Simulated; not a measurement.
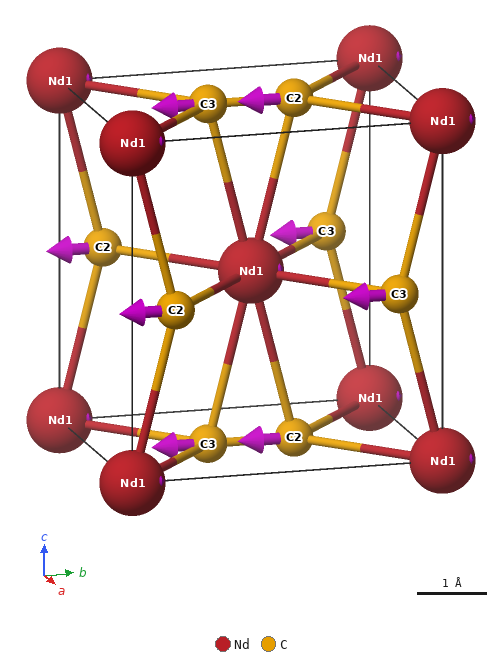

One vibrational mode of a crystal of NdC2 (a generated structure) at the zone centre. The purple arrows are the displacements of the atoms (eigenvector over the root of the mass), of arbitrary overall length and sign. A ball-and-stick model of the conventional cell (2 times the calculation's cell), seen slightly off an axis. Lengths and directions refer to the drawn axes.

The calculation used an electronic-structure code, DFT PBE, scalar-relativistic, plane waves, PAW. Settings: plane-wave cutoff 420 eV; k-point mesh 16 × 16 × 16; occupations fermi dirac; smearing width 0.15 eV; no spin polarisation.

The frequencies depend somewhat on the k-mesh and the smearing.

Q: Describe the mode and give its frequency.

A: This is the B₂u mode at 291 cm⁻¹, optical level 3 of 6, counted from below, infrared-active by symmetry. The C sublattice moves against the Nd sublattice, along b; the kinetic energy is shared as C 86 %, Nd 14 %. In this calculation the crystal has no gap, so free carriers would screen its infrared response.

Limits of the set-up: 4f states are treated without a Hubbard U.

The PBE phonon run behind this needed 7.6 min on one thread of Arm Neoverse V2, with a peak memory of 1.9 GiB. Launch command: `dft run input.yaml --threads 1 --pin off --max-ram 3072MiB --backend cpu --events-out ev --progress --plain --runs-dir out`. The host was shared, so the time is rough. The program was a development build.
